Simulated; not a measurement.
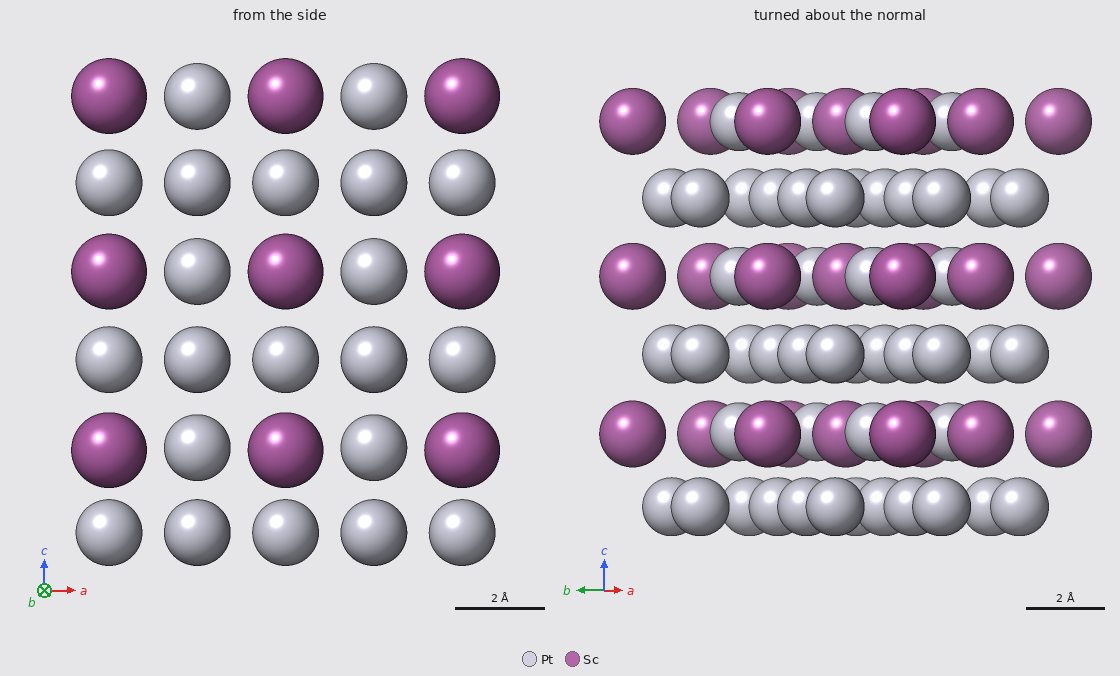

A spheres-only picture of a periodic slab, seen from the side and turned about the normal. The surface normal points up in side views; the vacuum is left out. 2×2 cells are drawn in the plane, with atoms at the edges repeated.

The cell holds 3 Sc, 9 Pt. The slab was cut from bulk ScPt3 (Pm-3m).

> Are the two faces alike, and what ends them?

The top face ends in Pt and Sc, the bottom face in Pt. The faces differ, so the slab can carry a dipole.

> What height do the atoms span?

About 10 Å from the lowest to the highest atom.

> Name the atomic layers in order from the top face down.

Six planes: ScPt / Pt / ScPt / Pt / ScPt / Pt.

> What is the orientation of the surface?

(1 0 0).

All computed values are from DFT PBE, scalar-relativistic, plane waves, PAW. Settings: an energy cutoff of 420 eV, k-points on a 9×9×1 grid, Gaussian smearing of 0.1 eV, no spin polarisation.

> State the work functions.

4.51 eV at the top and 5.20 eV at the bottom.

The structure comes from a structure type filled with these elements by a generator (whether the compound takes this form wasn't checked); a slab was cut from it. The atoms were relaxed in a fixed cell with DFT PBE, scalar-relativistic, plane waves, PAW.

The PBE relaxation behind this (12 atoms in its input) took 2.5 min (wall time) on 4 threads of Arm Neoverse V1, with a peak memory of 1.5 GiB. Launch command: `dft run input.yaml --threads 4 --pin off --max-ram 10240MiB --backend cpu --events-out ev --progress --plain --runs-dir out`. The host was shared, so the time is rough. The program was a development build.
